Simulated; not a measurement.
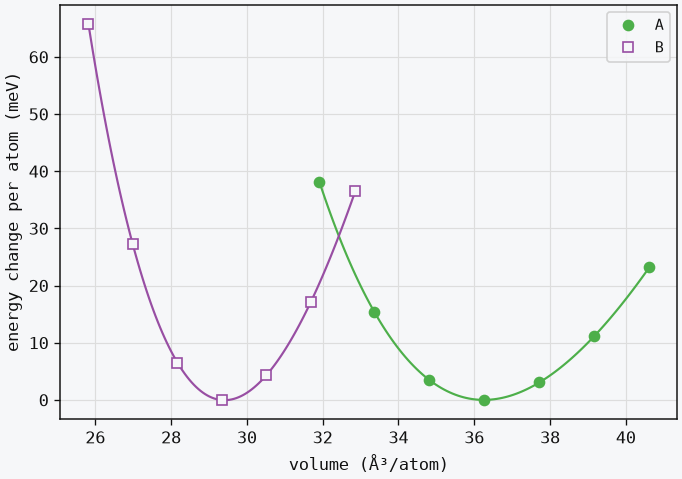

The figure compares two calculations of the energy against volume, each curve from its own zero. The first is for Tl, space group Pm-3m (No. 221).

The cell holds 1 atom.

How it was computed, with an electronic-structure code: plane-wave DFT, scalar-relativistic PAW made under PBE with cores redone for the functional, no dispersion; the given relaxed cell is scaled uniformly, energy at zero smearing counts from the unscaled cell, pressure at the given Fermi-Dirac smearing is positive in compression. Level: LDA, no spin polarisation.

- wave cutoff: 420 eV
- smearing width: 0.1 eV
- k mesh: 12×12×12

In the second, the level changes from LDA to revPBE, each curve being scaled from that level's own relaxed cell. The second calculation uses k mesh 11×11×11.

Q: Which of A and B is the second calculation, and what did the change do?

A: A. The equilibrium volume rises from 29.41 to 36.25 Å³/atom (+23 %) and the bulk modulus falls from 36.6 to 18.0 GPa (−51 %). As usual, the local density approximation binds more tightly than this gradient-corrected functional.

V0 and the bulk modulus come from third-order Birch–Murnaghan fits.

Timing: 14 timed runs behind this took 0.97 to 1.7 s of wall time each (median 1.2 s), on 2 threads of Arm Neoverse N1 (where recorded). Some hosts were shared with other jobs. The program was a development build.
